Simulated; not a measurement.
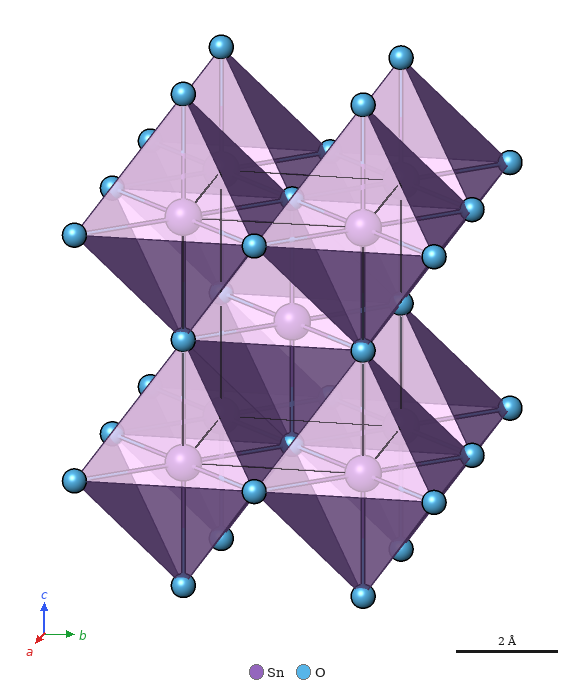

Figure: polyhedral view slightly off an axis. Thin lines show the conventional unit cell, with boundary atoms drawn in all their periodic places. Some neighbours outside the box are added.

SnO, space group Immm (No. 71), a = 3.517 Å, b = 3.659 Å, c = 5.074 Å, α = 90.00°, β = 90.00°, γ = 90.00°. Starting structure: a structure type filled with these elements by a generator (whether the compound takes this form wasn't checked). The cell was then strained or its atoms displaced on purpose. It went into a calculation with the program.

This one geometry was computed with an electronic-structure code (DFT, plane waves, PAW) at three levels of theory: PBE, r2SCAN and HSE06. It was relaxed with r2SCAN and then strained.

> Which level gives the highest pressure at this volume, and what does that say about its equilibrium volume?

Highest: PBE (2.3 GPa), which points to the largest equilibrium volume. Lowest, with the smallest volume: r2SCAN (-0.1 GPa) and HSE06 (-0.3 GPa). Levels within 0.5 GPa of each other can't be told apart.

> How does the band gap change with the level of theory?

HSE06: a gap of 0.14 eV, direct; r2SCAN: a gap of 0.15 eV, direct; PBE: a gap of 0.23 eV, direct.

> Collect the results in a table.

| level | cutoff (eV) | k-mesh of the run's cell | gap (eV) | pressure (GPa) |
| --- | --- | --- | --- | --- |
| PBE | 420 | 8×8×8 | 0.23 | 2.3 |
| r2SCAN | 500 | 8×8×8 | 0.15 | -0.1 |
| HSE06 | 420 | 6×6×6 | 0.14 | -0.3 |

Gaps are taken on the k-mesh, the band path or extra points of each run.

Wall time of the runs with 2 atoms in the input: PBE single point, 0.9 s; r2SCAN single point, 2.3 s; HSE06 single point, 27 s. They ran on 4 threads (processor not recorded). This isn't a like-for-like benchmark. The program was a development build.
